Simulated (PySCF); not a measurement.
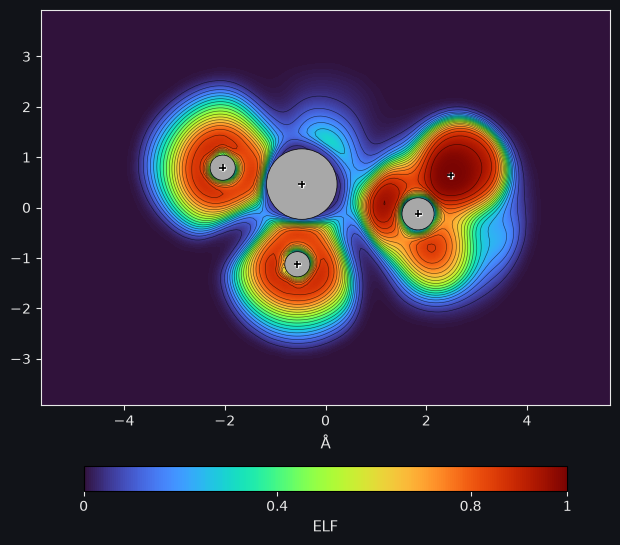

The ELF on a plane through atoms (crosses mark nuclei in the plane; grey discs cover the cores).

Level of theory: PBE0-D3(BJ)/def2-SVPD, SCF density, gas phase (PySCF 2.14.0).

Candidates:
A. SiF$_{4}$···HF···HF···HF (SMILES F[Si](F)(F)F.F.F.F)
B. F$_{3}$HSi···NH$_{3}$···NH$_{3}$ (SMILES F[SiH](F)F.N.N)
C. AlH$_{4}$···C$_{6}$H$_{6}$O (SMILES [AlH4-].Oc1ccccc1) (charge −1)

> Which system is this?

Candidate B: F$_{3}$HSi···NH$_{3}$···NH$_{3}$ on the plane of atoms F3, Si2 and F4, which holds Si, F, N and H. Si2···N10 (2.39 Å): the ELF peaks at about 0.95 in the valence shell of N, 0.7 Å from its nucleus, and is about 0.50 at the midpoint. Si–F (1.60 Å): the ELF peaks at about 0.85 in the valence shell of F, 0.6 Å from its nucleus, and is about 0.50 at the midpoint.

Run times: 3 timed runs behind this (inputs of 11 to 18 atoms) took 1.8 to 2.8 min of wall time each, on one thread of Arm Neoverse N1. The hosts were shared with other jobs.
